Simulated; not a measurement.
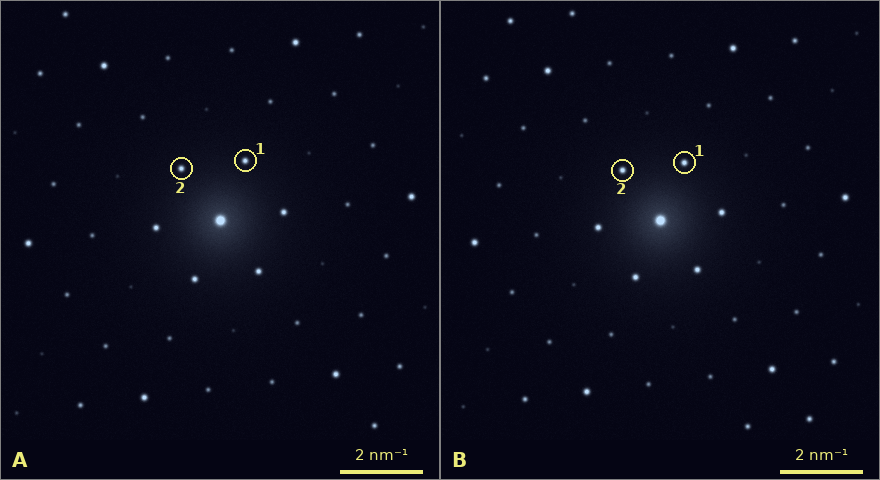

Kinematic electron diffraction patterns (300 kV, B = 0.5 Å², same scale) along [001] of the run's own cell, for the start and the end of one relaxation of HfBr3 with the program, DFT PBE, scalar-relativistic, plane waves, PAW. k mesh 6×6×6. The start is a generated model structure, and the relaxation ends in the nearest stationary point of its symmetry, not necessarily the ground state. Spot 1 is -1 0 0 and spot 2 is 0 -1 0 in both.

Start structure:

```
CELL_PARAMETERS angstrom
7.33059 0.00000 0.00000
-3.66529 6.34847 0.00000
0.00000 0.00000 6.19683
ATOMIC_POSITIONS crystal
Hf 0.00000 0.00000 0.00000
Hf 0.00000 0.00000 0.50000
Br 0.30004 0.30004 0.25000
Br 0.00000 0.30004 0.75000
Br 0.69996 0.00000 0.25000
Br 0.69996 0.69996 0.75000
Br 0.00000 0.69996 0.25000
Br 0.30004 0.00000 0.75000
```

Q: Which pattern belongs to the start structure, and which to the relaxed one?

A: A is the start: its cell gives d(1) = 6.348 Å, d(2) = 6.348 Å and an angle of 60.0°. B is the relaxed structure, with d(1) = 6.562 Å (+3.4 %), d(2) = 6.562 Å (+3.4 %) and 60.0°.

Q: What did the relaxation do to the structure and the energy?

A: The volume changed by +6.3 % to 38.33 Å³ an atom; with the mean shift removed, the atoms moved by up to 0.07 Å relative to the cell; the space group stayed P6_3/mcm (No. 193); the free energy fell by 1.1 meV an atom. Relaxed cell: a = 7.577 Å, b = 7.577 Å, c = 6.167 Å, α = 90.00°, β = 90.00°, γ = 120.00°.

The PBE cell relaxation behind this (8 atoms in its input) needed 4 min of wall time on one thread of Arm Neoverse V1, with a peak memory of 0.72 GiB. Launch command: `dft run input.yaml --threads 1 --pin off --max-ram 2560MiB --backend cpu --events-out ev --progress --plain --runs-dir out`. The host was shared, so the time is rough. The program was a development build.
